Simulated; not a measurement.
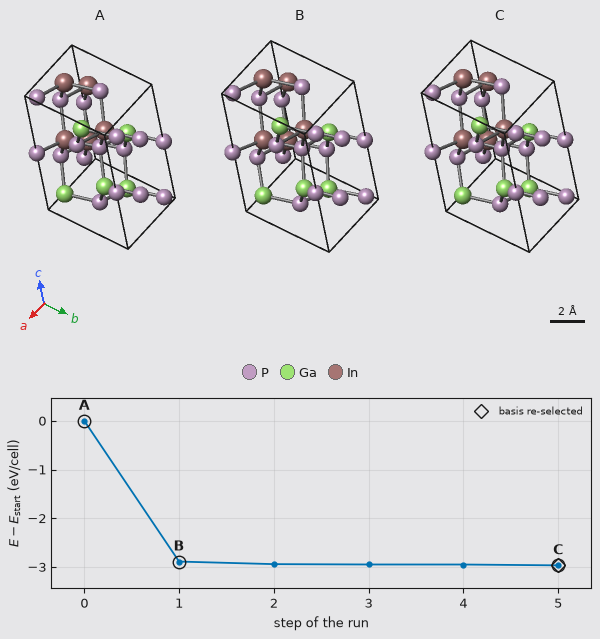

Frames of a relaxation of a crystal of InGaP2 (a generated structure, set up in P1) (coarse preliminary run), marked on the history of the run. A ball-and-stick model of the cell of the calculation (origin shifted), seen from a free direction.

Case: elements placed on the zinc blende lattice at random.

These are results of DFT PBE, scalar-relativistic, plane waves, PAW, not measurements. (plane-wave cutoff 420 eV; k-point mesh 2 × 2 × 2; occupations gaussian; smearing width 0.1 eV; mesh shifted by (0.5, 0.5, 0.5); no spin polarisation; cell and atoms relaxed; force threshold 0.04 eV/Å; at most 50 steps)

Question: What happens along the run?

Answer: The atom that moves furthest relative to the cell is a P atom (0.21 Å along [−1 2 −2]). By element the largest moves are P 0.21 Å, Ga 0.11 Å, In 0.08 Å. The volume changes by +12.3 %, with a 6.760 → 7.010 Å (+3.7 %), b 6.760 → 7.015 Å (+3.8 %), c 10.326 → 10.734 Å (+3.9 %), α 83.7° → 83.9°, γ 70.5° → 71.1°. Among the contacts that change: In–P 2.336 → 2.596 Å, In–P 2.332 → 2.572 Å, In–P 2.358 → 2.552 Å, In–P 2.408 → 2.595 Å. Among the angles between lasting bonds that change: Ga–P–Ga 108.3° → 117.2°, In–P–In 110.0° → 102.7°, In–P–In 111.9° → 105.0°. The space group stays P1 (No. 1). The energy falls by 2.965 eV per cell of the calculation in 4 accepted moves (5 points after the start). The largest force component goes from 2.9 to 0.0059 eV/Å. The pressure goes from 11.61 to 0.01 GPa. The SCF was repeated once at an unchanged geometry on a basis and grid sized afresh for the cell, which shifted the energy by 17.1 meV per cell of the calculation at most. Energy changes below include the shifts from bases selected anew. From step 0 to 1: P atoms move most (0.20 Å), volume +11.5 %, energy −2.888 eV per cell of the calculation. From step 1 to 5: a Ga atom moves most (0.06 Å), volume +0.7 %, energy −77.7 meV per cell of the calculation.

Cost: the PBE cell relaxation behind this (20 atoms in its input) took 69 s of wall time on 4 threads of Arm Neoverse V1, with a peak memory of 1.2 GiB. Command: `dft run input.yaml --threads 4 --pin off --max-ram 9216MiB --backend cpu --events-out ev --progress --plain --runs-dir out`. The host was shared, and the program was a development build.
